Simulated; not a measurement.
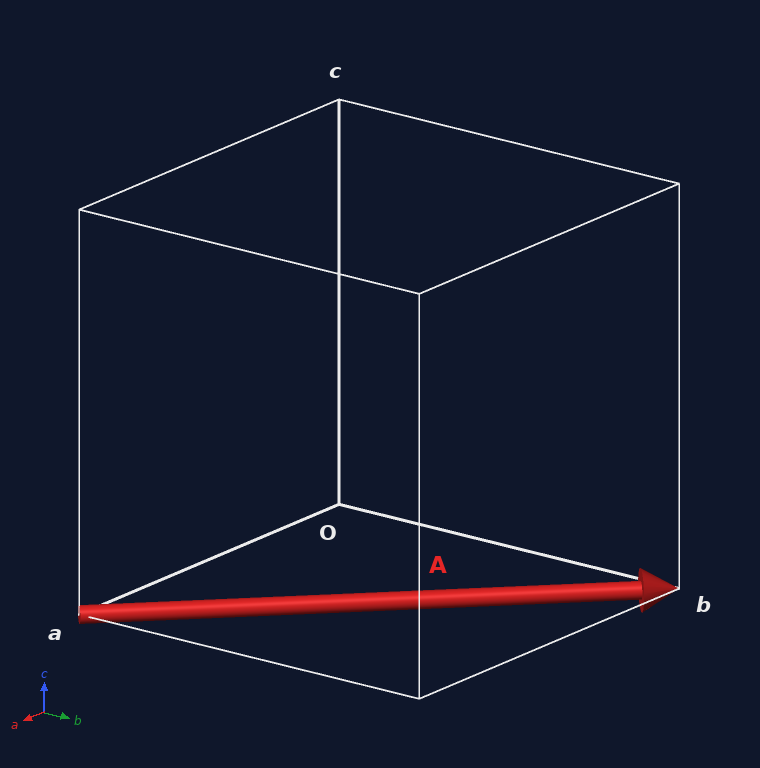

The arrow starts at a corner of the unit cell and ends on its surface; where a tip isn't a corner, dashed lines run from it parallel to the axes. Crystal: Ce, the input geometry of an electronic-structure calculation (not necessarily at equilibrium); the starting structure was generated, so it need not be a known form of this composition. The drawing is computed from the coordinates (standard cell, symmetry found to 0.002 Å).

a = 4.095 Å, b = 4.095 Å, c = 4.095 Å, α = 90.00°, β = 90.00°, γ = 90.00°.

Index the direction.

Arrow A runs from (1, 0, 0) to (0, 1, 0), so [−1 1 0].

How long is the vector ua + vb + wc?

5.792 Å.

In Im-3m, No. 229, how many directions are equivalent to A (Laue class m-3m, both senses counted)?

12.

Run time: the PBE single point behind this needed 4.5 s of wall time on 2 threads (processor not recorded). The program was a development build.
